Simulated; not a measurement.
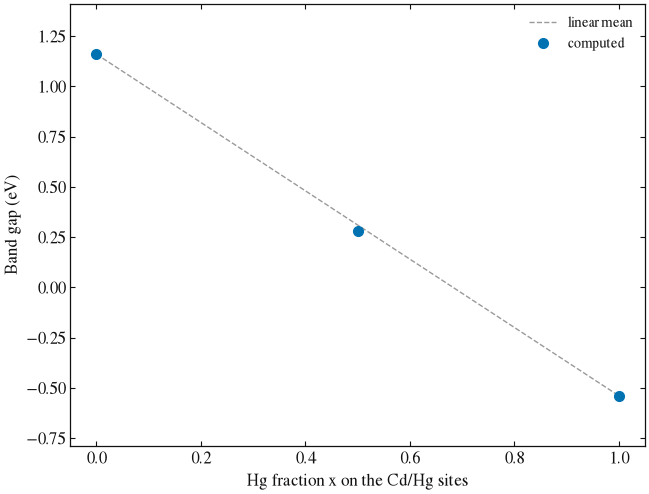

Band gap against composition for ordered alloys between CdTe (x = 0) and HgTe (x = 1) on the zincblende lattice, each cell relaxed with r2SCAN. Gaps are the smallest over the k points computed, and direct or indirect in the zone of each ordered cell. A negative value is an inverted gap at Γ. Computed with an electronic-structure code: r2SCAN, built-in PAW set, no spin polarisation, no spin-orbit coupling.

Q: How large is the bowing?

A: With b = (linear mean − gap)/[x(1 − x)], the cells give 0.1 eV for CdHgTe₂ (CuAu order).

| cell | x | atoms | space group | volume (Å³/atom) | gap (eV) | kind |
| --- | --- | --- | --- | --- | --- | --- |
| CdTe | 0.00 | 2 | F-43m | 35.29 | 1.16 | direct |
| CdHgTe₂ | 0.50 | 4 | P-4m2 (CuAu order) | 35.38 | 0.28 | direct |
| HgTe | 1.00 | 2 | F-43m | 35.58 | −0.54 | inverted |

The end compounds differ by 0.3 % in lattice parameter (cube root of the volume). Small ordered cells aren't random alloys; their gaps depend on the ordering. The PAW data sets were made with another functional. Spin-orbit coupling is left out, which matters for Hg and Te. LDA, GGA and most meta-GGA functionals understate gaps. CdHgTe₂: the cell was built by a generator and needn't be a form met in nature.

Run times: 3 timed runs behind this (r2SCAN single point; inputs of 2 to 4 atoms) took 1.2 to 31 s of wall time each, on 2 to 4 threads of various Arm Neoverse and Intel Xeon processors. Launch command of the longest: `dft run input.yaml --threads 2 --pin off --max-ram 2211MiB --backend cpu --events-out ev --progress --plain --runs-dir out`. The hosts were shared with other jobs. The program was a development build.
